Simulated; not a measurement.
Zr

```xyz
2
Lattice="-1.8204 2.2155 1.6226 2.2155 -1.8204 1.6226 3.6726 3.6726 -0.8990" Properties=species:S:1:pos:R:3 pbc="T T T"
Zr    2.2781    3.6258    0.9483
Zr    1.7860    0.4454    1.3978
```

Space group P6₃/mmc (the run itself found C2/c); set up as Zr, beta-Sn type; a generated structure, not necessarily the stable one; changed on purpose from its base cell (volume × 1.04); computed pressure about −3 GPa in this cell.

Theory: DFT, revPBE, plane waves (420 eV) with PAW, scalar-relativistic.

Question: What can the converged valence pseudo-density and electron localisation function tell about the bonding?

Answer: Zr–Zr (3.29 Å): ρ is about 0.16 e/Å³ halfway; the ELF is about 0.25 at the midpoint (no localised pair shows between them).
The ELF has a maximum of about 0.70 in the space between the atoms, on no atom or two-centre bond.

Question: Does the calculation make it a metal, or give it a gap?

Answer: It is metallic or semimetallic at this level of theory: no gap opens.

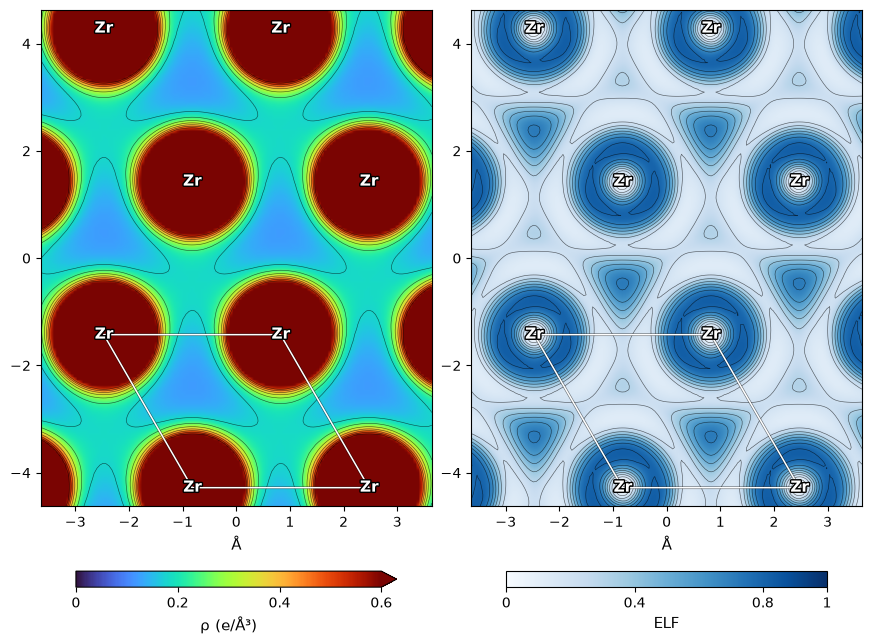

Computed valence pseudo-density and electron localisation function on the (001) plane of the conventional cell, in this order. 

The revPBE equation of state behind this (2 atoms in its input) took 6.2 s (wall time) on 2 threads (processor not recorded). The program was a development build.
